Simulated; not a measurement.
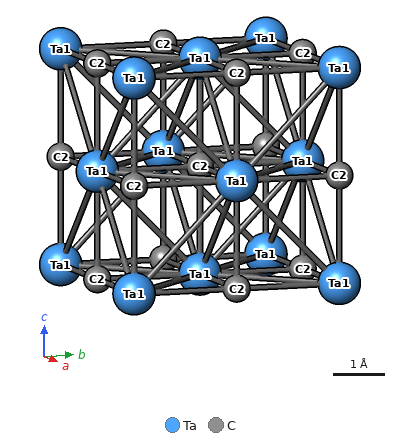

Figure 1. The structure as given in the input (ball-and-stick view of the cell 4 times as large as that of the calculation, set on its symmetry axes, seen slightly off an axis; atoms are numbered from 1 in the order of the input). Near neighbours in the crystal (not all of them lie inside the picture): Ta has 6 C at 2.15 Å and 12 Ta at 3.05 Å; C has 6 Ta at 2.15 Å.

# TaC: geometry relaxation (part 1 of 2)

System: TaC (2 atoms in the cell).
Method: DFT, PBE, PAW with the program's default frozen-core files, scalar-relativistic, no spin polarisation.

The structure was built on a prototype by a generator; it need not be a known phase. It belongs to a series of runs on one base structure; here: cell relaxed at zero pressure. Figures and captions count atoms from 1; the log counts them from 0 in places.

Output
```
Engine: dft, x86_64-unknown-linux-gnu
Pseudopotentials: kind: paw
Pseudopotential: Ta, paw, valence charge 13, recommended cutoff 420 eV (normal), Ta.paw
Pseudopotential: C, paw, valence charge 4, recommended cutoff 420 eV (normal), C.paw
Functional definition: PBE
  parameter kappa = 0.804
  parameter beta = 0.06672455060314922
  exchange = pbe_x(kappa = kappa, mu = beta*pi^2/3)
  correlation = pbe_c(beta = beta)
Crystal: 2 atoms, lattice volume = 20.000 Å³
Basis set: ecut = 420 eV, 387 PW (Γ), exchange–correlation on 48×48×48 points (8 copies of the dense FFT grid, shifted against one another)
Bands: 13, of which v1, the nominal top of the filled ones, is band 9 counted from 1 (8 counted from 0)
Symmetry: 48 space group operations
Space group: Fm-3m (ITA 225), of the structure as read, at distance tolerance 2.7e-5 Å
k-points: 145 of 4096
Non-local potential: Ta, projectors of the file, l = 0: 3, l = 1: 2, l = 2: 2, l = 3: 1
Non-local potential: C, projectors of the file, l = 0: 2, l = 1: 2, l = 2: 1
PAW form: soft (Blöchl's): semilocal exchange-correlation on the pseudo side does not see the compensation charge
PAW one-centre angular grid: Ta, 590 points (default); XC on 64 Gauss nodes
PAW one-centre angular grid: C, 110 points (default); XC on 64 Gauss nodes
Initial density: superposition of atomic densities (neutral atoms: chi_scale 0, normalization atom), corrected by the library's trained network
Initial wavefunctions: pseudopotential atomic-orbital guess
Functional: x = pbe(κ = 0.804, μ = 0.2195149727645171), c = pbe(β = 0.06672455060314922)
SCF iter   1: F=—  HF=-10184.074522 eV  |F-HF|=—  |Δ(HF+E_count)|=         —  Δρ=1.96e-3  dr2=2.18e-4  ethr=1.77e-3  ⟨swp⟩=5.6  Hψ=10123  notcnv=0
preconditioner: auto → none  [metal: Δε(μ)=0.056 eV  Ē_g=11.284 eV  σ=0.080 eV  W_gap=0.17  n_scr=8 (ndim 8)  ℏωp=24.9 eV  f_vac=0.000  D(μ)=0.37/eV (n_scr^D=0)  sad-step TF]
SCF iter   2: F=—  HF=-10184.074603 eV  |F-HF|=—  |Δ(HF+E_count)|=   8.10e-5  Δρ=1.20e-3  dr2=9.88e-5  ethr=1.28e-6  ⟨swp⟩=2.4  Hψ=4048  notcnv=0
SCF iter   3: F=—  HF=-10184.074717 eV  |F-HF|=—  |Δ(HF+E_count)|=   1.13e-4  Δρ=2.89e-4  dr2=8.00e-6  ethr=5.81e-7  ⟨swp⟩=2.5  Hψ=2821  notcnv=0
SCF iter   4: F=—  HF=-10184.074713 eV  |F-HF|=—  |Δ(HF+E_count)|=   3.27e-6  Δρ=1.05e-4  dr2=8.01e-7  ethr=4.71e-8  ⟨swp⟩=2.8  Hψ=3201  notcnv=0
iter 5 did not close the SCF: its close was put off for the readings that it lacked (scf_convergence_deferred on its scf_iter line)
SCF iter   5: F=-10184.074713 eV  HF=-10184.074713 eV  |F-HF|=2.61e-9  |Δ(HF+E_count)|=   3.88e-8  Δρ=6.11e-6  dr2=2.95e-9  ethr=4.71e-9  ⟨swp⟩=2.6  Hψ=3066  notcnv=0
SCF iter   6: F=-10184.074713 eV  HF=-10184.074713 eV  |F-HF|=4.47e-10  |Δ(HF+E_count)|=   3.65e-9  Δρ=3.09e-6  dr2=7.06e-10  ethr=1.73e-11  ⟨swp⟩=1.4  Hψ=5253  notcnv=0
SCF 1 converged in 6 iterations: F = -10184.074713 eV  dr2 = 7.06e-10
  greatest PAW one-centre occupation: 1.000 electrons in one spin orbital (limit 2), on the Ta atom at site 0 (counted from 0), in its partial waves of l = 0
relax step   1: F+E_penalty+E_count = -10184.07471342 eV  Δ(F+E_penalty+E_count) = +0.000e0 eV  max|allowed force component| = 3.221e-30 eV/Å  Δτ_max = 0.0000 Å  P = +46.840 GPa  Ω = 20.000 Å³  (6 SCF iters, dr2 threshold 1.00e-7 eV, accepted)
Crystal: 2 atoms, lattice volume = 23.070 Å³
Basis set: ecut = 420 eV, 459 PW (Γ), exchange–correlation on 48×48×48 points (8 copies of the dense FFT grid, shifted against one another)
Initial density: handed on by an earlier stage of this run
Initial wavefunctions: those handed on with the density
iter 1 solved again at ethr=1.52e-3 eV; its pass at ethr=3.10e-3 eV (dr2=2.59e-1 eV) is discarded
SCF iter   1: F=—  HF=-10184.428582 eV  |F-HF|=—  |Δ(HF+E_count)|=         —  Δρ=3.04e-2  dr2=2.62e-1  ethr=1.52e-3  ⟨swp⟩=1.0  Hψ=12732  notcnv=0
preconditioner: auto → none  [metal: Δε(μ)=0.059 eV  Ē_g=9.833 eV  σ=0.080 eV  W_gap=0.18  n_scr=8 (ndim 8)  ℏωp=23.2 eV  f_vac=0.000  D(μ)=0.53/eV (n_scr^D=0)]
SCF iter   2: F=—  HF=-10184.371543 eV  |F-HF|=—  |Δ(HF+E_count)|=   5.70e-2  Δρ=1.04e-2  dr2=3.31e-2  ethr=1.52e-3  ⟨swp⟩=2.2  Hψ=2853  notcnv=0
SCF iter   3: F=—  HF=-10184.364536 eV  |F-HF|=—  |Δ(HF+E_count)|=   7.01e-3  Δρ=1.29e-3  dr2=2.83e-4  ethr=1.95e-4  ⟨swp⟩=2.0  Hψ=2867  notcnv=0
SCF iter   4: F=—  HF=-10184.364573 eV  |F-HF|=—  |Δ(HF+E_count)|=   3.69e-5  Δρ=2.06e-4  dr2=6.00e-6  ethr=1.66e-6  ⟨swp⟩=2.4  Hψ=2654  notcnv=0
SCF iter   5: F=—  HF=-10184.364574 eV  |F-HF|=—  |Δ(HF+E_count)|=   7.46e-7  Δρ=1.70e-5  dr2=2.02e-8  ethr=3.53e-8  ⟨swp⟩=2.4  Hψ=2700  notcnv=0
SCF iter   6: F=-10184.364574 eV  HF=-10184.364574 eV  |F-HF|=2.38e-10  |Δ(HF+E_count)|=   3.13e-8  Δρ=1.54e-6  dr2=3.91e-10  ethr=1.19e-10  ⟨swp⟩=2.0  Hψ=6250  notcnv=0
SCF 2 converged in 6 iterations: F = -10184.364574 eV  dr2 = 3.91e-10
  greatest PAW one-centre occupation: 0.999 electrons in one spin orbital (limit 2), on the Ta atom at site 0 (counted from 0), in its partial waves of l = 0
relax step   2: F+E_penalty+E_count = -10184.36457402 eV  Δ(F+E_penalty+E_count) = -2.899e-1 eV  max|allowed force component| = 6.179e-30 eV/Å  Δτ_max = 0.0000 Å  P = -9.326 GPa  Ω = 23.070 Å³  energy of the carried Pulay correction = -6.501e-3 eV  (6 SCF iters, dr2 threshold 2.00e-7 eV, accepted)
Crystal: 2 atoms, lattice volume = 22.497 Å³
iter 1 solved again at ethr=3.79e-5 eV; its pass at ethr=3.10e-3 eV (dr2=6.44e-3 eV) is discarded
SCF iter   1: F=—  HF=-10184.387123 eV  |F-HF|=—  |Δ(HF+E_count)|=         —  Δρ=4.84e-3  dr2=6.31e-3  ethr=3.79e-5  ⟨swp⟩=1.1  Hψ=11257  notcnv=0
preconditioner: auto → none  [metal: Δε(μ)=0.048 eV  Ē_g=10.182 eV  σ=0.080 eV  W_gap=0.15  n_scr=8 (ndim 8)  ℏωp=23.5 eV  f_vac=0.000  D(μ)=0.44/eV (n_scr^D=0)]
SCF iter   2: F=—  HF=-10184.385761 eV  |F-HF|=—  |Δ(HF+E_count)|=   1.36e-3  Δρ=1.63e-3  dr2=7.85e-4  ethr=3.71e-5  ⟨swp⟩=2.0  Hψ=2255  notcnv=0
SCF iter   3: F=—  HF=-10184.385589 eV  |F-HF|=—  |Δ(HF+E_count)|=   1.72e-4  Δρ=2.14e-4  dr2=7.60e-6  ethr=4.62e-6  ⟨swp⟩=2.0  Hψ=2257  notcnv=0
SCF iter   4: F=—  HF=-10184.385590 eV  |F-HF|=—  |Δ(HF+E_count)|=   7.10e-7  Δρ=3.87e-5  dr2=2.01e-7  ethr=4.47e-8  ⟨swp⟩=2.3  Hψ=2433  notcnv=0
iter 5 did not close the SCF: its close was put off for the readings that it lacked (scf_convergence_deferred on its scf_iter line)
SCF iter   5: F=-10184.385590 eV  HF=-10184.385590 eV  |F-HF|=5.75e-10  |Δ(HF+E_count)|=   6.72e-8  Δρ=3.15e-6  dr2=8.79e-10  ethr=1.18e-9  ⟨swp⟩=2.4  Hψ=2817  notcnv=0
SCF iter   6: F=-10184.385590 eV  HF=-10184.385590 eV  |F-HF|=3.46e-11  |Δ(HF+E_count)|=  9.35e-10  Δρ=4.16e-7  dr2=3.90e-11  ethr=5.17e-12  ⟨swp⟩=1.2  Hψ=5183  notcnv=0
SCF 3 converged in 6 iterations: F = -10184.385590 eV  dr2 = 3.90e-11
relax step   3: F+E_penalty+E_count = -10184.38558985 eV  Δ(F+E_penalty+E_count) = -2.102e-2 eV  max|allowed force component| = 2.120e-30 eV/Å  Δτ_max = 0.0000 Å  P = -1.616 GPa  Ω = 22.497 Å³  energy of the carried Pulay correction = -5.358e-3 eV  (6 SCF iters, dr2 threshold 2.00e-7 eV, accepted)
Crystal: 2 atoms, lattice volume = 22.387 Å³
Basis set: ecut = 420 eV, 411 PW (Γ), exchange–correlation on 48×48×48 points (8 copies of the dense FFT grid, shifted against one another)
iter 1 solved again at ethr=1.49e-6 eV; its pass at ethr=3.10e-3 eV (dr2=2.53e-4 eV) is discarded
SCF iter   1: F=—  HF=-10184.386436 eV  |F-HF|=—  |Δ(HF+E_count)|=         —  Δρ=9.63e-4  dr2=2.50e-4  ethr=1.49e-6  ⟨swp⟩=2.0  Hψ=11607  notcnv=0
preconditioner: auto → none  [metal: Δε(μ)=0.049 eV  Ē_g=10.213 eV  σ=0.080 eV  W_gap=0.15  n_scr=8 (ndim 8)  ℏωp=23.5 eV  f_vac=0.000  D(μ)=0.44/eV (n_scr^D=0)]
SCF iter   2: F=—  HF=-10184.386382 eV  |F-HF|=—  |Δ(HF+E_count)|=   5.43e-5  Δρ=3.10e-4  dr2=2.79e-5  ethr=1.47e-6  ⟨swp⟩=2.1  Hψ=2191  notcnv=0
SCF iter   3: F=—  HF=-10184.386375 eV  |F-HF|=—  |Δ(HF+E_count)|=   7.07e-6  Δρ=5.25e-5  dr2=5.96e-7  ethr=1.64e-7  ⟨swp⟩=2.0  Hψ=2175  notcnv=0
iter 4 did not close the SCF: its close was put off for the readings that it lacked (scf_convergence_deferred on its scf_iter line)
SCF iter   4: F=-10184.386375 eV  HF=-10184.386375 eV  |F-HF|=2.71e-9  |Δ(HF+E_count)|=   6.94e-8  Δρ=8.71e-6  dr2=1.22e-8  ethr=3.51e-9  ⟨swp⟩=2.0  Hψ=2366  notcnv=0
iter 5 did not close the SCF: its close was put off for the readings that it lacked (scf_convergence_deferred on its scf_iter line)
SCF iter   5: F=-10184.386375 eV  HF=-10184.386375 eV  |F-HF|=2.11e-10  |Δ(HF+E_count)|=  9.66e-10  Δρ=1.31e-6  dr2=3.87e-10  ethr=7.15e-11  ⟨swp⟩=2.1  Hψ=2953  notcnv=0
SCF iter   6: F=-10184.386375 eV  HF=-10184.386375 eV  |F-HF|=1.64e-11  |Δ(HF+E_count)|=  1.82e-12  Δρ=3.39e-7  dr2=2.45e-11  ethr=2.28e-12  ⟨swp⟩=1.0  Hψ=4980  notcnv=0
SCF 4 converged in 6 iterations: F = -10184.386375 eV  dr2 = 2.45e-11
relax step   4: F+E_penalty+E_count = -10184.38637472 eV  Δ(F+E_penalty+E_count) = -7.849e-4 eV  max|allowed force component| = 3.155e-30 eV/Å  Δτ_max = 0.0000 Å  P = -0.022 GPa  Ω = 22.387 Å³  energy of the carried Pulay correction = -5.136e-3 eV  (6 SCF iters, dr2 threshold 2.00e-7 eV, accepted)
Initial wavefunctions: pseudopotential atomic-orbital guess (no wavefunctions were taken with the density)
iter 1 solved again at ethr=2.28e-7 eV; its pass at ethr=3.10e-3 eV (dr2=3.87e-5 eV) is discarded
SCF iter   1: F=—  HF=-10184.394271 eV  |F-HF|=—  |Δ(HF+E_count)|=         —  Δρ=8.41e-4  dr2=2.19e-5  ethr=2.28e-7  ⟨swp⟩=3.0  Hψ=14582  notcnv=0
preconditioner: auto → none  [metal: Δε(μ)=0.050 eV  Ē_g=10.210 eV  σ=0.080 eV  W_gap=0.15  n_scr=8 (ndim 8)  ℏωp=23.5 eV  f_vac=0.000  D(μ)=0.44/eV (n_scr^D=0)]
SCF iter   2: F=—  HF=-10184.394376 eV  |F-HF|=—  |Δ(HF+E_count)|=   1.05e-4  Δρ=4.11e-4  dr2=3.63e-6  ethr=1.29e-7  ⟨swp⟩=2.1  Hψ=2424  notcnv=0
SCF iter   3: F=—  HF=-10184.394412 eV  |F-HF|=—  |Δ(HF+E_count)|=   3.58e-5  Δρ=5.03e-5  dr2=5.81e-8  ethr=2.14e-8  ⟨swp⟩=2.1  Hψ=2558  notcnv=0
SCF iter   4: F=—  HF=-10184.394413 eV  |F-HF|=—  |Δ(HF+E_count)|=   1.06e-6  Δρ=2.56e-6  dr2=5.48e-10  ethr=3.42e-10  ⟨swp⟩=2.0  Hψ=2581  notcnv=0
SCF iter   5: F=—  HF=-10184.394413 eV  |F-HF|=—  |Δ(HF+E_count)|=  2.58e-10  Δρ=5.79e-7  dr2=2.29e-11  ethr=3.22e-12  ⟨swp⟩=2.1  Hψ=3017  notcnv=0
SCF iter   6: F=-10184.394413 eV  HF=-10184.394413 eV  |F-HF|=0.00e0  |Δ(HF+E_count)|=  1.27e-11  Δρ=3.10e-8  dr2=1.49e-13  ethr=1.00e-12  ⟨swp⟩=5.0  Hψ=6918  notcnv=0
SCF 5 converged in 6 iterations: F = -10184.394413 eV  dr2 = 1.49e-13
relax step   5: F+E_penalty+E_count = -10184.39441268 eV  Δ(F+E_penalty+E_count) = -8.038e-3 eV  max|allowed force component| = 2.892e-30 eV/Å  Δτ_max = 0.0000 Å  P = +0.372 GPa  Ω = 22.387 Å³  stress off target by 3.72e-1 GPa  SCF on the basis re-selected at this cell (its energy is not comparable with the rows above)  (6 SCF iters)
basis re-selected at this cell: Δ(F+E_penalty+E_count) = -8.038e-3 eV, ΔP = +0.393 GPa vs the last step (what re-selecting the basis moved, of the pressure what is left beyond the Pulay correction that the steps carried, after the strain that the cell walked since its last selection, with what the two solves' SCF thresholds leave and, on support functions, any second-order correction that the steps lacked; it is no measure of the basis error at this ecutwfc). This SCF's stress stands 3.72e-1 GPa from its target on what of the cell is left free (relax.cell.stress_tol is 5.00e-2 GPa) and its largest allowed force component is 2.89e-30 eV/Å (relax.f_tol is 5.00e-3 eV/Å): not within both, so this SCF does not close the relaxation
Crystal: 2 atoms, lattice volume = 22.413 Å³
iter 1 solved again at ethr=8.02e-8 eV; its pass at ethr=3.10e-3 eV (dr2=1.36e-5 eV) is discarded
SCF iter   1: F=—  HF=-10184.394399 eV  |F-HF|=—  |Δ(HF+E_count)|=         —  Δρ=2.23e-4  dr2=1.35e-5  ethr=8.02e-8  ⟨swp⟩=2.1  Hψ=11652  notcnv=0
preconditioner: auto → none  [metal: Δε(μ)=0.050 eV  Ē_g=10.198 eV  σ=0.080 eV  W_gap=0.15  n_scr=8 (ndim 8)  ℏωp=23.5 eV  f_vac=0.000  D(μ)=0.44/eV (n_scr^D=0)]
SCF iter   2: F=—  HF=-10184.394395 eV  |F-HF|=—  |Δ(HF+E_count)|=   3.21e-6  Δρ=7.09e-5  dr2=1.47e-6  ethr=7.93e-8  ⟨swp⟩=2.0  Hψ=2191  notcnv=0
iter 3 did not close the SCF: its close was put off for the readings that it lacked (scf_convergence_deferred on its scf_iter line)
SCF iter   3: F=-10184.394395 eV  HF=-10184.394395 eV  |F-HF|=1.74e-8  |Δ(HF+E_count)|=   3.79e-7  Δρ=1.23e-5  dr2=3.32e-8  ethr=8.64e-9  ⟨swp⟩=2.0  Hψ=2172  notcnv=0
iter 4 did not close the SCF: its close was put off for the readings that it lacked (scf_convergence_deferred on its scf_iter line)
SCF iter   4: F=-10184.394395 eV  HF=-10184.394395 eV  |F-HF|=1.71e-10  |Δ(HF+E_count)|=   4.11e-9  Δρ=2.08e-6  dr2=7.08e-10  ethr=1.95e-10  ⟨swp⟩=2.0  Hψ=2400  notcnv=0
iter 5 did not close the SCF: its close was put off for the readings that it lacked (scf_convergence_deferred on its scf_iter line)
SCF iter   5: F=-10184.394395 eV  HF=-10184.394395 eV  |F-HF|=1.09e-11  |Δ(HF+E_count)|=  5.64e-11  Δρ=3.25e-7  dr2=2.37e-11  ethr=4.17e-12  ⟨swp⟩=2.1  Hψ=2920  notcnv=0
SCF iter   6: F=-10184.394395 eV  HF=-10184.394395 eV  |F-HF|=5.46e-12  |Δ(HF+E_count)|=  5.46e-12  Δρ=8.15e-8  dr2=1.44e-12  ethr=1.00e-12  ⟨swp⟩=1.0  Hψ=4350  notcnv=0
SCF 6 converged in 6 iterations: F = -10184.394395 eV  dr2 = 1.44e-12
relax step   6: F+E_penalty+E_count = -10184.39439492 eV  Δ(F+E_penalty+E_count) = +1.776e-5 eV  max|allowed force component| = 5.588e-31 eV/Å  Δτ_max = 0.0000 Å  P = +0.002 GPa  Ω = 22.413 Å³  energy of the carried Pulay correction = -4.735e-5 eV  (6 SCF iters, dr2 threshold 2.00e-7 eV, accepted)
iter 1 solved again at ethr=6.18e-8 eV; its pass at ethr=3.10e-3 eV (dr2=1.05e-5 eV) is discarded
```

Time and hardware: the run behind this (2 atoms in its input) took 18 s (wall time) on one thread of Intel Xeon Platinum 8259CL (Skylake/Cascade Lake), with a peak memory of 0.41 GiB. Command: `dft run input.yaml --threads 1 --pin off --max-ram 3584MiB --backend cpu --events-out ev --progress --plain --runs-dir out`. The host was shared with other jobs. The program was a development build.
